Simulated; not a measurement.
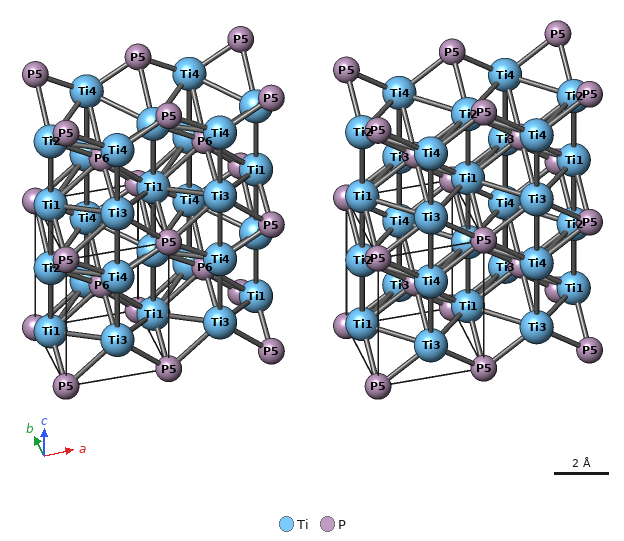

Two geometries of a crystal of Ti2P (built on the tetragonal zirconia_137 type) (coarse preliminary run), drawn at one scale. One is the start of a relaxation, the other its converged end. The picture is a ball-and-stick view of the cell of the calculation, repeated 2 × 1 × 2 with one cell outlined, seen from a free direction.

Level of theory: DFT PBE, scalar-relativistic, plane waves, PAW. (plane-wave cutoff 420 eV; k-point mesh 4 × 4 × 4; occupations gaussian; smearing width 0.1 eV; no spin polarisation; cell and atoms relaxed; force threshold 0.04 eV/Å; at most 70 steps)

**Which geometry has the lower energy?**

The right one is the relaxed one. Case: tetragonal zirconia type (P4_2/nmc, No. 137). Over 4 accepted moves (5 points after the start) the energy falls by 214 meV per atom. Largest force component: 1.8 eV/Å at the start, 0.0004 eV/Å at the end. Pressure: 13.69 GPa at the start and 0.05 GPa at the end. At 1 point the geometry stayed and the basis and grid were re-selected for the new cell (energy shift of 0.2 meV per atom at most each time). The largest moves relative to the cell, 0.27 Å, are those of Ti1, Ti2, Ti3 and Ti4. Ti3 goes along −c. P stays in place. The drawn cell changes as follows: a = b 3.989 → 4.109 Å (+3.0 %), c 5.742 → 5.805 Å (+1.1 %); the volume changes by +7.3 %. Near-neighbour distances that change, for instance: Ti1–P5 2.310 → 2.515 Å, Ti1–P6 2.624 → 2.515 Å, Ti1–Ti3 2.872 → 2.905 Å, Ti1–Ti2 2.871 → 2.903 Å. The space group (tolerance 0.01 Å) goes from P4_2/nmc (No. 137) to Fm-3m (No. 225).

Limits of the set-up: the k-point mesh may be coarse for a cell with partly filled bands.

The PBE cell relaxation behind this (6 atoms in its input) needed 31 s of wall time on one thread of Arm Neoverse V1, with a peak memory of 0.37 GiB. Command: `dft run input.yaml --threads 1 --pin off --max-ram 2560MiB --backend cpu --events-out ev --progress --plain --runs-dir out`. The host was shared with other jobs. The program was a development build.
